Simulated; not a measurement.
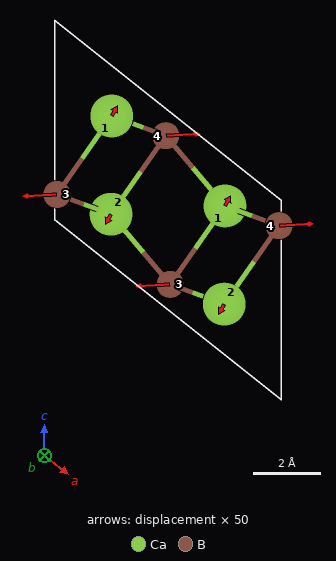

A relaxation of crystalline CaB (a generated structure, set up in C2/m). The starting structure is drawn; red arrows show the displacements (the part carried along by the change of the cell is left out), 50 times their true length.

Style: ball-and-stick. Shown: the conventional cell (2 times the calculation's cell), along the b axis. Lengths and directions refer to the drawn axes.

These are results of DFT PBE, scalar-relativistic, plane waves, PAW, not measurements. Set-up: plane-wave cutoff 420 eV; k-point mesh 10 × 10 × 8; occupations gaussian; smearing width 0.01 eV; no spin polarisation; cell and atoms relaxed; force threshold 0.01 eV/Å; at most 80 steps.

### Describe the change and its energy.

The largest moves relative to the cell, 0.022 Å, are those of B3 and B4. B3 goes along [−1 0 −1]. By element the largest moves are B 0.022 Å, Ca 0.007 Å. The drawn cell changes as follows: a 8.748 → 8.908 Å (+1.8 %), b 4.267 → 4.262 Å (−0.1 %), c 6.031 → 6.045 Å (+0.2 %), β 128.5° → 129.7°; the volume changes by +0.1 %. Some distances before and after: Ca1–B3 2.925 → 2.886 Å, Ca1–B4 2.778 → 2.814 Å, Ca1–B4 (another image) 2.754 → 2.777 Å, Ca1–B3 (another image) 2.894 → 2.872 Å. The space group stays C2/m (No. 12). After 5 accepted moves (7 points after the start) the energy has fallen by 0.6 meV per atom. Largest force component: 0.13 eV/Å at the start, 0.00029 eV/Å at the end. Pressure: −0.09 GPa at the start and 0.00 GPa at the end. The line search rejected the trial step at point 1 of the run, counted from 0. The SCF was repeated once at an unchanged geometry on a basis and grid sized afresh for the cell, which shifted the energy by less than 0.05 meV per atom at most.

The PBE cell relaxation behind this (4 atoms in its input) took 2.4 min on one thread of Arm Neoverse V1, with a peak memory of 0.58 GiB. The command was `dft run input.yaml --threads 1 --pin off --max-ram 2560MiB --backend cpu --events-out ev --progress --plain --runs-dir out`. The host was shared with other jobs. The program was a development build.
